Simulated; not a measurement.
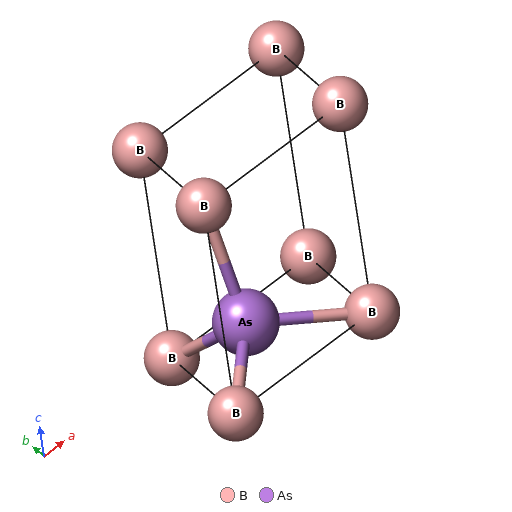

System: BAs, space group F-43m (No. 216) (cell built by us, not taken from a database). The picture shows the cell.

Input file:
```
crystal:
  lattice:
    - [0.0, 2.3842, 2.3842]
    - [2.3842, 0.0, 2.3842]
    - [2.3842, 2.3842, 0.0]
  atoms:
    - { symbol: B, position: [0.0, 0.0, 0.0] }
    - { symbol: As, position: [0.25, 0.25, 0.25] }
basis:
  ecutwfc: 420
kpoints:
  mp_grid: { grid: [10, 10, 10] }
hamiltonian:
  xc: pbesol
scf:
  occupations: { method: fixed }
output:
  forces: true
  stress: true
  eigenvalues: true
  polarization: {}
elastic:
  mode: relaxed_ion
  stencil: two_point
```

Launched with:
```bash
dft run input.yaml --threads 1 --pin off --max-ram 1228MiB --backend cpu --events-out ev --progress --plain --runs-dir out
```

Calculation: proper piezoelectric stress tensor of an insulator from Berry phases at small strains, Voigt columns xx yy zz yz xz xy, Cartesian axes of the cell vectors; plane waves with PAW datasets, Γ-centred k mesh. Level: PBEsol, no spin polarisation.

- wave cutoff: 420 eV
- k mesh: 10×10×10
- occupations: fixed
- pressure: 0 GPa
- ions: relaxed
- strain amplitude: 0.002

What does the calculation give for the piezoelectric tensor e in Voigt notation?

The largest components, equal in size at 0.156 C/m², are e14, e25 and e36. Three components exceed 1 % of the largest: e14 = −0.156, e25 = −0.156, e36 = −0.156 C/m².

```csv
,xx,yy,zz,yz,xz,xy
x,0.000,0.000,0.000,-0.156,0.000,0.000
y,0.000,0.000,0.000,0.000,-0.156,0.000
z,0.000,0.000,0.000,0.000,0.000,-0.156
```

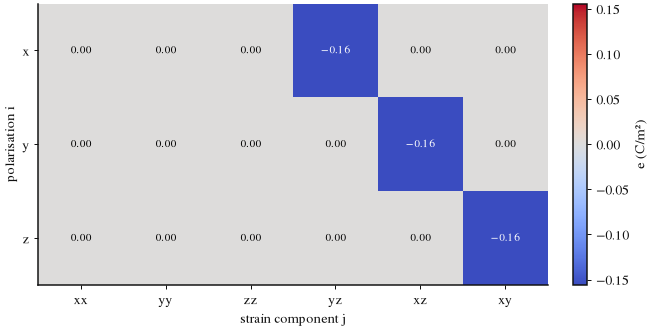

Limits of the calculation: a crossing between the sampled k points may be missed.

The PBEsol elastic-constant run behind this (2 atoms in its input) took 63 s of wall time on one thread of Intel Xeon Platinum 8375C (Ice Lake), with a peak memory of 0.45 GiB. The host was shared, so the time is rough. The program was a development build.
